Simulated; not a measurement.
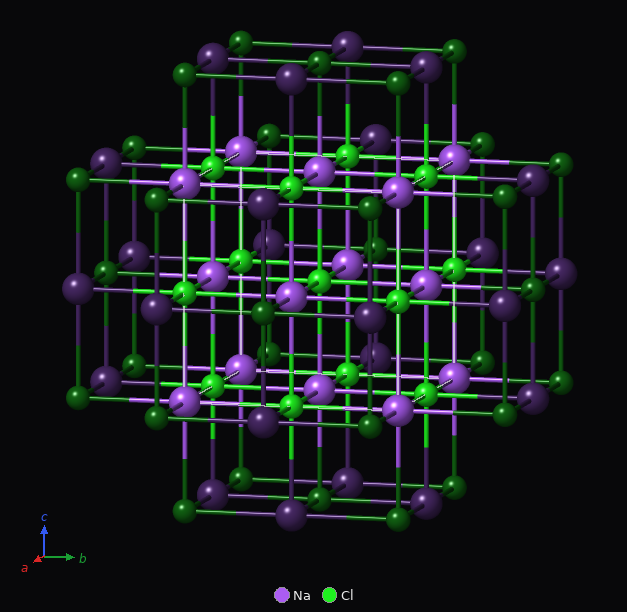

A ball-and-stick rendering, viewed slightly off an axis. The wireframe shows the conventional unit cell. Atoms just outside the outline that bond to atoms inside are added, in fainter colours.

NaCl, rock salt (NaCl type), space group Fm-3m (No. 225), a = 5.774 Å, b = 5.774 Å, c = 5.774 Å, α = 90.00°, β = 90.00°, γ = 90.00°. The structure was taken from a structure type filled with these elements by a generator (whether the compound takes this form wasn't checked). The cell was then strained or its atoms displaced on purpose. A calculation with the program used it as input.

This one geometry was computed with an electronic-structure code (DFT, plane waves, PAW) at three levels of theory: r2SCAN, PBE and HSE06. It was relaxed with r2SCAN and then strained.

How does the band gap change with the level of theory?

PBE: a gap of 4.85 eV, direct; r2SCAN: a gap of 5.62 eV, direct; HSE06: a gap of 6.20 eV, direct.

Collect the results in a table.

| level | cutoff (eV) | k-mesh of the run's cell | gap (eV) | pressure (GPa) |
| --- | --- | --- | --- | --- |
| r2SCAN | 500 | 8×8×8 | 5.62 | -2.0 |
| PBE | 420 | 8×8×8 | 4.85 | -0.9 |
| HSE06 | 420 | 6×6×6 | 6.20 | -1.4 |

Gaps are taken on the k-mesh, the band path or extra points of each run.

Wall-clock times with 2 atoms in the input: PBE single point, 0.65 s on 2 threads; r2SCAN single point, 1.4 s on 2 threads; HSE06 single point, 18 s on one NVIDIA H100 GPU, with 2 threads. They ran on 2 threads of AMD EPYC 7R13 (Zen 3), plus one NVIDIA H100 GPU for one of the runs. This isn't a like-for-like benchmark. The hosts were shared with other jobs. The program was a development build.
